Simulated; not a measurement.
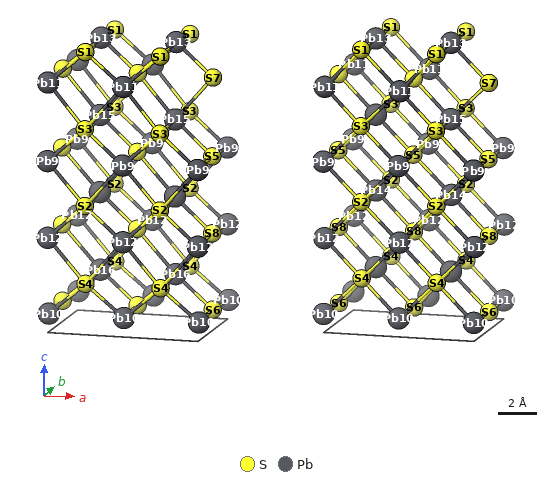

Two geometries of a slab of composition S₈Pb₈, drawn at one scale. One is the start of a relaxation, the other its converged end. The picture is a ball-and-stick view of the 2 × 1 repeat of the cell, outlined in the plane, without the vacuum, seen slightly off an axis.

All numbers below come from DFT, PBEsol, PAW, plane waves. Settings: plane-wave cutoff 420 eV; k-point mesh 6 × 4 × 1; no spin polarisation; atoms relaxed in a fixed cell; force threshold 0.03 eV/Å; at most 80 steps.

### Which of the two is the end point?

The left one is the relaxed one. Over 6 geometry steps the energy falls by 0.747 eV per cell of the calculation. The largest force component goes from 0.95 to 0.0092 eV/Å. S4 moves most relative to the structure's centre: 0.31 Å at 10° to the normal (−c side). By element the largest moves are S 0.31 Å, Pb 0.23 Å. The cell stays as it was. Near-neighbour distances that change, for instance: S3–Pb11 2.864 → 3.185 Å, S1–Pb11 3.036 → 2.759 Å, S8–Pb16 2.922 → 3.182 Å, S4–Pb12 2.944 → 3.186 Å. Bond angles that change, for instance: S1–Pb11–S1 88.2° → 98.2°, Pb11–S1–Pb11 88.2° → 98.2°, Pb10–S4–Pb10 90.1° → 98.6°. Cost: 5.6 s on 1 × NVIDIA GB200 with 8 threads of Arm Neoverse-V2, peak memory 1.9 GiB.
